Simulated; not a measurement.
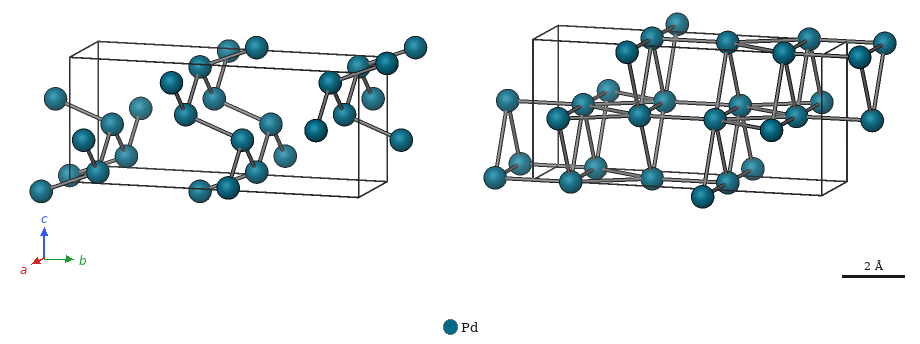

Two geometries of a crystal of Pd (built on the black phosphorus_64 type) (coarse preliminary run), drawn at one scale. One is the start of a relaxation, the other its converged end. A ball-and-stick model of the conventional cell (2 times the calculation's cell), seen slightly off an axis. Lengths and directions refer to the drawn axes.

These are results of an electronic-structure code, DFT r2SCAN, scalar-relativistic, plane waves, PAW, not measurements. Set-up: plane-wave cutoff 500 eV; k-point mesh 6 × 6 × 4; occupations gaussian; smearing width 0.1 eV; no spin polarisation; cell and atoms relaxed; force threshold 0.04 eV/Å; at most 70 steps.

> Which geometry has the lower energy?

The right one is the relaxed one. Case: black phosphorus type (Cmce, No. 64). The largest moves relative to the cell, 0.53 Å, are those of Pd atoms. The volume changes by −0.7 %, with a 3.106 → 2.735 Å (−11.9 %), b 9.851 → 9.846 Å (−0.1 %), c 4.109 → 4.636 Å (+12.8 %). Among the contacts that change: Pd–Pd 3.454 → 2.716 Å, Pd–Pd 2.035 → 2.691 Å, Pd–Pd 2.068 → 2.576 Å, Pd–Pd 3.197 → 2.691 Å. New near contacts form: Pd–Pd (3.45 → 2.72 Å). Bond angles that change, for instance: Pd–Pd–Pd 99.5° → 61.1°, Pd–Pd–Pd 103.4° → 90.0°. The space group (tolerance 0.01 Å) goes from Cmce (No. 64) to Fmmm (No. 69). Over 6 accepted moves (7 points after the start) the energy falls by 3673 meV per atom. The largest force component goes from 13 to 0.0047 eV/Å. Pressure: 118.92 GPa at the start and −0.15 GPa at the end. The SCF was repeated once at an unchanged geometry on a basis and grid sized afresh for the cell, which shifted the energy by 1.2 meV per atom at most.

Limits of the set-up: the k-point mesh may be coarse for a cell with partly filled bands.

Cost: the r2SCAN cell relaxation behind this (4 atoms in its input) took 35 s on 4 threads (processor not recorded). The program was a development build.
